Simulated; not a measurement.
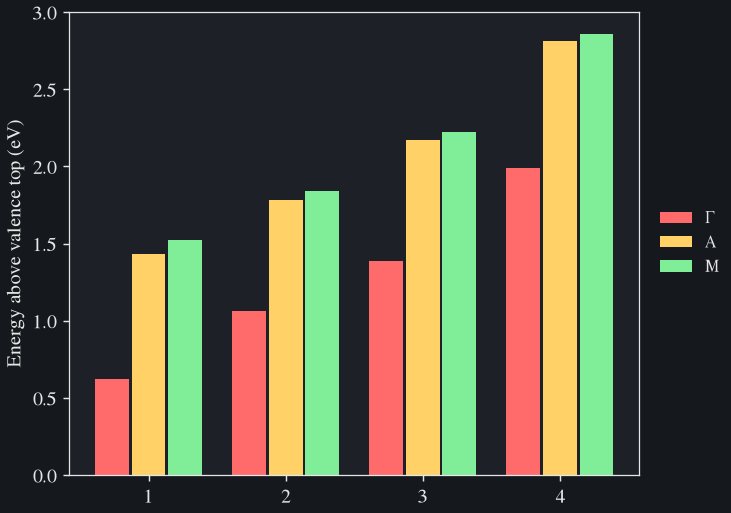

Lowest conduction level at each named k point, counted from the valence-band top at Γ, by several methods on one cell of InP, space group P6_3mc (No. 186), 8 atoms in the cell, relaxed with r2SCAN; a = 4.174 Å, c = 13.664 Å (hexagonal axes). All runs are without spin-orbit coupling and carry no moments.

### Which column is which method? They are HSE06, PBE, r2SCAN and PBE0.

1 is PBE; 2 is r2SCAN; 3 is HSE06; 4 is PBE0.

| method | program | Γ (eV) | A (eV) | M (eV) |
| --- | --- | --- | --- | --- |
| PBE | unnamed code | 0.62 | 1.43 | 1.52 |
| r2SCAN | unnamed code | 1.06 | 1.78 | 1.84 |
| HSE06 | unnamed code | 1.39 | 2.17 | 2.22 |
| PBE0 | unnamed code | 1.99 | 2.81 | 2.86 |

### Does PBE0 shift these levels rigidly from PBE?

The shifts are +1.37 eV at Γ, +1.38 eV at A and +1.34 eV at M, and at points that aren't plotted +1.34 eV (L), +1.43 eV (K) and +1.34 eV (H): over the named points that both runs hold, a spread of 0.09 eV on a mean of 1.37 eV, so one shift describes them well.

Settings. PBE: built-in PAW set, 12×12×2 k mesh, 420 eV cutoff, Fermi-Dirac smearing of 0.02 eV. r2SCAN: built-in PAW set, 12×12×2 k mesh, 500 eV cutoff, fixed occupations. HSE06: built-in PAW set, 6×6×2 k mesh, 420 eV cutoff, fixed occupations. PBE0: built-in PAW set, 6×6×2 k mesh, 420 eV cutoff, fixed occupations.

Spin-orbit coupling is left out, which matters for In. The usual form of InP is zincblende. r2SCAN, HSE06 and PBE0: the PAW data sets were made with another functional. LDA, GGA and most meta-GGA functionals understate gaps.

Wall times with 8 atoms in the input: PBE band structure, 23 s on 2 threads; r2SCAN single point, 27 s on 2 threads; HSE06 single point, 96 s on one NVIDIA H100 GPU, with 2 threads; PBE0 single point, 1.8 min on one NVIDIA H100 GPU, with 2 threads. They ran on 2 threads of AMD EPYC 7R13 (Zen 3), plus one NVIDIA H100 GPU for 2 of the runs. This isn't a like-for-like benchmark. The hosts were shared with other jobs. The program was a development build.
